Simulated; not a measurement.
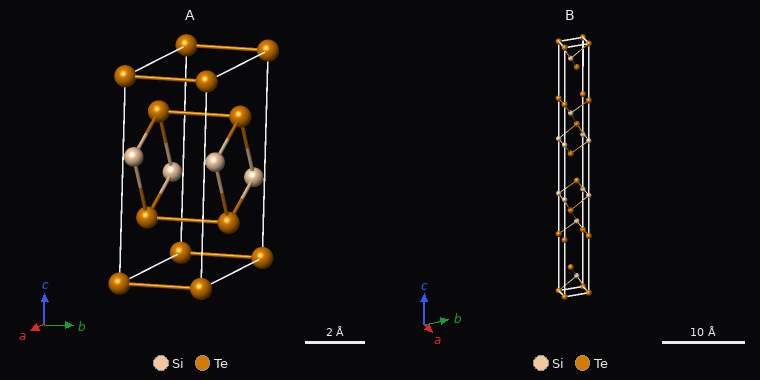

Two structures of Si2Te3, each relaxed to rest (conventional cells in solid outline, small ones repeated, not to one scale). Method: DFT PBE, scalar-relativistic, plane waves, PAW, without spin polarisation.

What structure does each panel show?

A: 5 atoms a cell on a primitive monoclinic lattice, P2/m. B: 15 atoms a cell on a rhombohedral (trigonal R) lattice, R-3m.

Which is the more stable form at this level of theory?

B is lower, by 220 meV/atom at this level of theory (energies at zero smearing). Volumes: A 26.3, B 27.7 Å³/atom.

One or both may be structure types tried for this composition rather than known phases.

Timing: two timed runs behind this (PBE cell relaxation; inputs of 5 atoms) took 6 min of wall time each, on one thread of Arm Neoverse V1 or Arm Neoverse V2. The hosts were shared with other jobs. The program was a development build.
